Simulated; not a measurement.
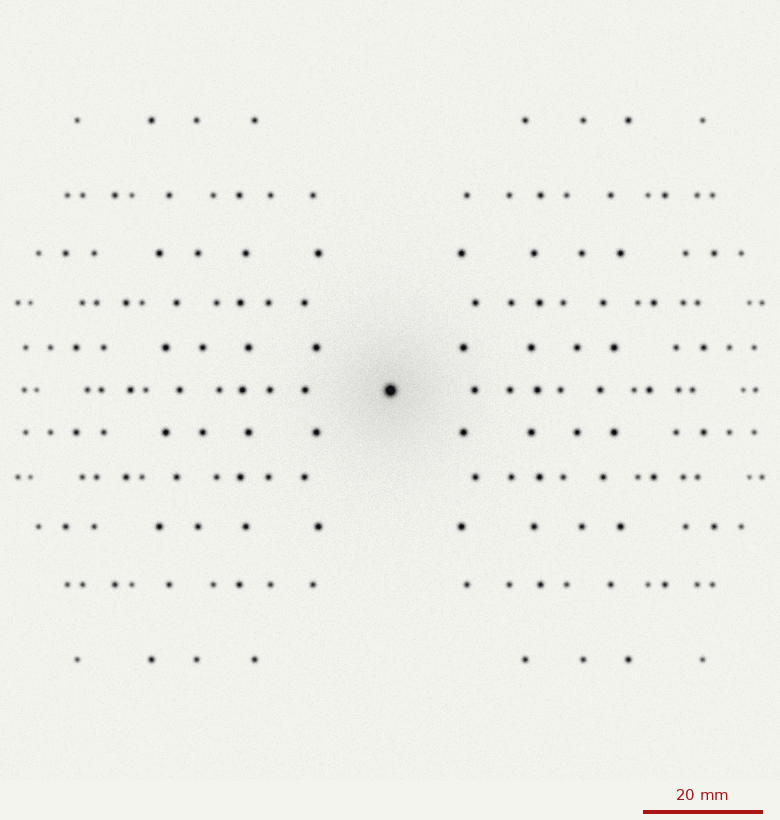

Simulated X-ray rotation photograph: Mo Kα radiation (λ = 0.7107 Å), cylindrical film of radius 57.3 mm unrolled, rotation axis vertical and normal to the beam, kinematic intensities without Lorentz or polarisation factors, the film spanning ±63° about the beam; spots down to d = 0.67 Å.

> Measure the layer lines and find the identity period along the axis.

The first layer line lies 7.2 mm from the equator, so tan ν = 0.125, sin ν = 0.124 and the period is λ/sin ν = 5.71 Å. Further lines follow at 14.7, 23.1, 32.9, 45.6 mm.

The crystal is Tb, space group Im-3m (No. 229), a = 4.037 Å. Structure: the input geometry of an electronic-structure calculation (not necessarily at equilibrium); the starting structure was generated, so it need not be a known form of this composition.

> About which axis was it rotated?

About [110] (or an equivalent direction), whose length in the conventional cell is 5.709 Å.

Cost: the PBE single point behind this took 25 s on 2 threads (processor not recorded). The program was a development build.
